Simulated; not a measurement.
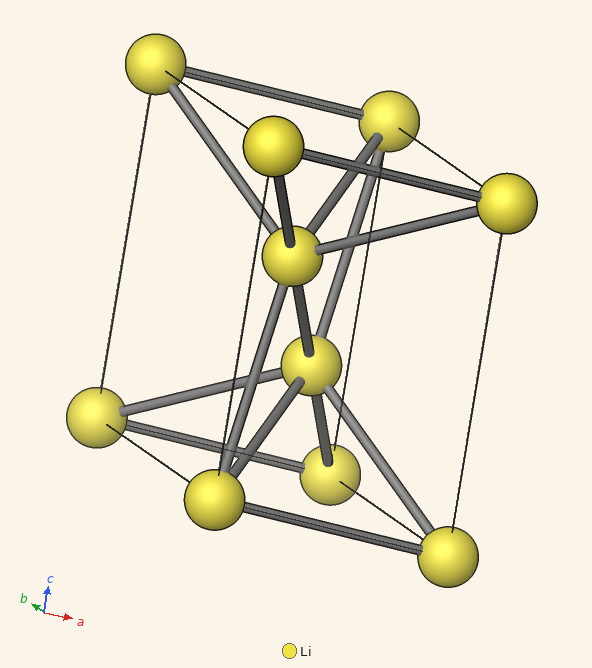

The image is a ball-and-stick drawing of a crystal, viewed slightly off an axis. Atoms at the boundary of the unit cell (the box) are drawn once for each face, edge or corner they touch.

Li, a = 3.044 Å, b = 4.364 Å, c = 5.257 Å, α = 114.53°, β = 105.88°, γ = 90.00°. Strictly the space group is Fmmm (No. 69, within 0.01 Å). It is a distorted form of a face-centred cubic structure, space group Fm-3m (No. 225) within 0.25 Å: face-centred cubic (Cu type). The structure was taken from a structure type filled with this element by a generator (whether the element takes this form wasn't checked). Earlier steps of the study may have refined or changed the cell and positions. A calculation with the program used it as input.

This one geometry was computed with an electronic-structure code (DFT, plane waves, PAW) at three levels of theory: r2SCAN, PBE and PBEsol.

Q: How does the band gap change with the level of theory?

A: All levels give a metal.

Q: Collect the results in a table.

A:
| level | cutoff (eV) | k-mesh of the run's cell | gap (eV) | pressure (GPa) |
| --- | --- | --- | --- | --- |
| r2SCAN | 500 | 12×12×16 | metal | 0.5 |
| PBE | 420 | 12×12×16 | metal | 0.0 |
| PBEsol | 420 | 12×12×16 | metal | 0.0 |

Gaps are taken on the k-mesh or band path of each run.

Wall time of the runs with 3 atoms in the input: PBE single point, 1.7 min; PBEsol single point, 1.8 min; r2SCAN single point, 5.7 min. They ran on one thread of Arm Neoverse V2. Launch command: `dft run input.yaml --threads 1 --pin off --max-ram 2560MiB --backend cpu --events-out ev --progress --plain --runs-dir out`. Each time covers all that its run computed. The hosts were shared with other jobs. The program was a development build.
